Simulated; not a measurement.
System: Au, space group P6/mmm (No. 191).

Structure:
```
CELL_PARAMETERS angstrom
4.87245 0.00000 0.00000
-2.43622 4.21967 0.00000
0.00000 0.00000 2.89994
ATOMIC_POSITIONS crystal
Au 0.00000 0.00000 0.00000
Au 0.33333 0.66667 0.50000
Au 0.66667 0.33333 0.50000
```

Input of one of the runs behind the figure:
```
crystal:
  lattice:
    - [4.8065978271, 0.0, 0.0]
    - [-2.4032989136, 4.1626358241, 0.0]
    - [0.0, 0.0, 2.8607461858]
  atoms:
    - { symbol: Au, position: [0.0, 1.0, 0.0] }
    - { symbol: Au, position: [0.3333333333, 0.6666666667, 0.5] }
    - { symbol: Au, position: [0.6666666667, 0.3333333333, 0.5] }
hamiltonian:
  xc: blyp
  pseudopotentials:
    kind: paw
    paw:
      Au: "pseudopotentials/Au.paw"
basis:
  ecutwfc: 420
  fft_grid_basis: typed
kpoints:
  mp_grid: { grid: [9, 9, 12], shift: [0, 0, 0] }
magnetization:
  spin_polarized: false
scf:
  occupations: { method: fermi_dirac, width: 0.1 }
  lower_state_search: "off"
output:
  stress: true
```

Computed with an electronic-structure code: plane-wave DFT, scalar-relativistic PAW made under PBE with cores redone for the functional, no dispersion; the given relaxed cell is scaled uniformly, energy at zero smearing counts from the unscaled cell, pressure at the given Fermi-Dirac smearing is positive in compression. Level: BLYP, no spin polarisation.

wave cutoff 420 eV; smearing width 0.1 eV; k mesh 9×9×12.

V(given) is 19.87 Å³/atom.

Predict the energy change per atom and pressure against V/V(given). The V/V(given) takes the values 0.88, 0.92, 0.96, 1.00, 1.04, 1.08, 1.12.

A third-order Birch–Murnaghan fit gives V0 = 19.85 Å³/atom, B0 = 98.2 GPa and B′ = 5.9. The energy change per atom is 115 meV at V/V(given) 0.88 and 69 meV at 1.12; the lowest computed point is at V/V(given) 1.00 (0 meV). The pressure falls from 18.13 GPa at V/V(given) 0.88 to −7.94 GPa at 1.12, and changes sign near 1.00.

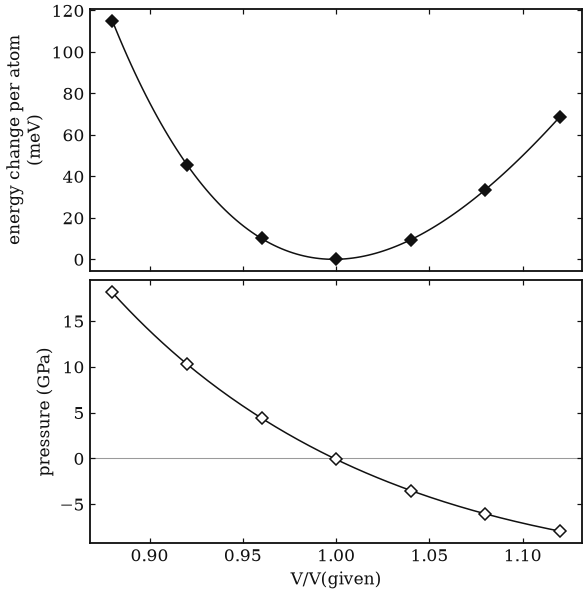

Run times: 7 timed runs behind this (BLYP equation of state; inputs of 3 atoms) took 1.5 to 2.3 s of wall time each (median 1.6 s), on 2 threads of AMD EPYC 9R45 (Zen 5). The hosts were shared, and the program was a development build.
